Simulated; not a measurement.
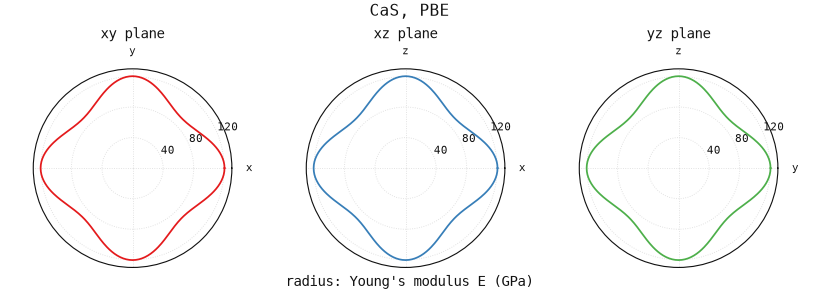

Method: elastic stress-strain coefficients at zero temperature from small strains of the given cell, Voigt order xx yy zz yz xz xy, Cartesian axes of the cell vectors; plane waves with PAW datasets, Γ-centred k mesh. Level: PBE, no spin polarisation.

wave cutoff 420 eV; k mesh 8×8×8; occupations fixed; ions relaxed; strain amplitude 0.002.

Starting cell:
```xyz
2
Lattice="0.0000 2.8478 2.8478 2.8478 0.0000 2.8478 2.8478 2.8478 0.0000" Properties=species:S:1:pos:R:3 pbc="T T T"
Ca    0.0000    0.0000    0.0000
S     2.8478    2.8478    2.8478
```

Caption: Young's modulus as a function of direction in the xy, xz and yz planes for CaS, space group Fm-3m (No. 225) (cell built by us, not taken from a database).

Over all directions E runs from 85 to 120 GPa, a ratio of 1.42. E is 120 GPa along x, y and z alike, and 85 GPa along the body diagonal x + y + z. The Hill averages are K = 59 GPa and G = 40 GPa, Poisson's ratio 0.22; K/G = 1.47.

The PBE elastic-constant run behind this (2 atoms in its input) took 19 s (wall time) on one thread (processor not recorded). Command: `dft run input.yaml --threads 1 --pin off --max-ram 1228MiB --backend cpu --events-out ev --progress --plain --runs-dir out`. The program was a development build.
